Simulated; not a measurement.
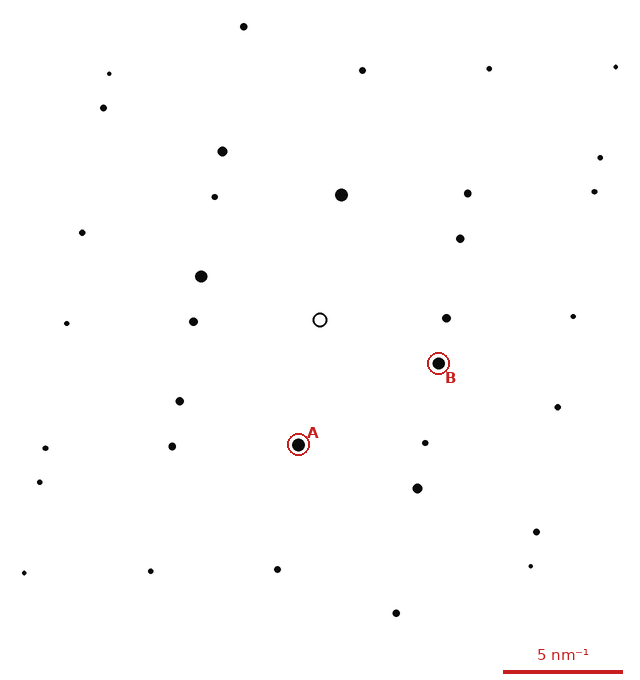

Kinematic zone-axis pattern, calculated for 100 keV electrons with B = 0.5 Å². Two individuals of a reflection twin are superposed (a geometric construction: whether this twin forms is not tested; the second individual is smaller and so fainter). Crystal: Ni, space group P6_3/mmc (No. 194), a = 2.44 Å, c = 4.07 Å (hexagonal axes), zone axis [211]. Structure: the geometry relaxed at fixed volume with DFT r2SCAN, scalar-relativistic, plane waves, PAW; the starting structure was generated, so it need not be a known form of this composition.

In the first individual spot A is 0 -1 1 and spot B is 1 -1 -1.

**On which plane is the crystal twinned?**

(01-1). The spot positions of the combined pattern are mirror-symmetric about the row through 0 1 -1 (d = 1.872 Å), which both individuals share, while a single individual has only symmetry 2mm without that mirror line. Friedel's law adds the mirror line at right angles, so a twin on (11 -9 -13) would give the same picture; the more widely spaced plane was used.

**Which other reflections coincide?**

Within the frame only the reflections of the common row coincide.

Cost: the r2SCAN fixed-volume relaxation behind this (2 atoms in its input) needed 66 s on 2 threads (processor not recorded). The program was a development build.
